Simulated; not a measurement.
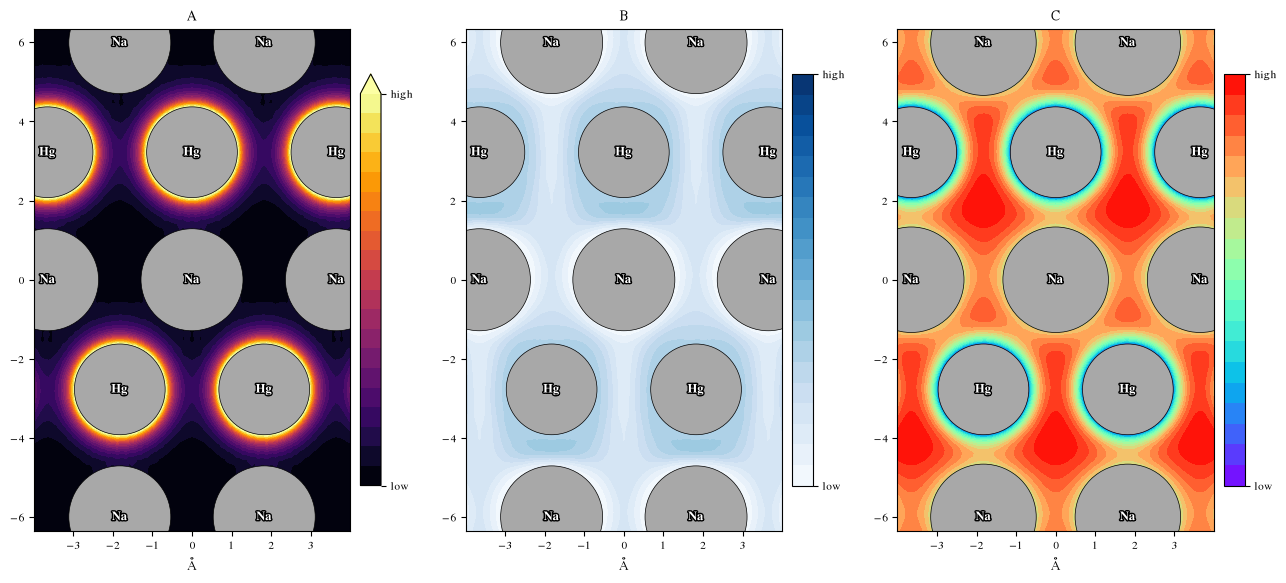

NaHg: 3 fields on the (001) plane of the conventional cell, with unlabelled colour scales. Grey discs cover the atomic cores.

Space group Cmcm; a structure generated by program, which may or may not match a known phase.

The calculation used DFT PBEsol, scalar-relativistic, plane waves, PAW.

```yaml
crystal:
  lattice:
    - [3.64864, 0.00000, 0.00000]
    - [0.00000, 11.98245, 0.00000]
    - [0.00000, 0.00000, 5.03208]
  atoms:
    - { symbol: Na, position: [0.00000, 0.65590, 0.75000] }
    - { symbol: Na, position: [0.50000, 0.15590, 0.75000] }
    - { symbol: Na, position: [0.00000, 0.34410, 0.25000] }
    - { symbol: Na, position: [0.50000, 0.84410, 0.25000] }
    - { symbol: Hg, position: [0.00000, 0.92477, 0.75000] }
    - { symbol: Hg, position: [0.50000, 0.42477, 0.75000] }
    - { symbol: Hg, position: [0.00000, 0.07523, 0.25000] }
    - { symbol: Hg, position: [0.50000, 0.57523, 0.25000] }
```

The panels show electron localisation function, electrostatic potential energy of an electron and valence pseudo-density in some order. Assign them.

Answer. Panel A: valence pseudo-density. Panel B: electron localisation function. Panel C: electrostatic potential energy of an electron (low next to the atoms, rising into the space between them). From the grid: Na–Hg (3.22 Å): the density is about 0.1 e/Å³ at the midpoint, with its minimum of 0.05 e/Å³ about 1.2 Å from Na; the ELF is about 0.35 at the midpoint. Na–Na (3.65 Å): ρ at the midpoint is about 0.03 e/Å³; the ELF is about 0.15 at the midpoint: no shared electron pair shows on this line.

Time and hardware: the PBEsol single point behind this (4 atoms in its input) took 57 s of wall time on one thread of AMD EPYC 9R45 (Zen 5), with a peak memory of 1.7 GiB. Launch command: `dft run input.yaml --threads 1 --pin off --max-ram 2560MiB --backend cpu --events-out ev --progress --plain --runs-dir out`. The host was shared, so the time is rough. The program was a development build.
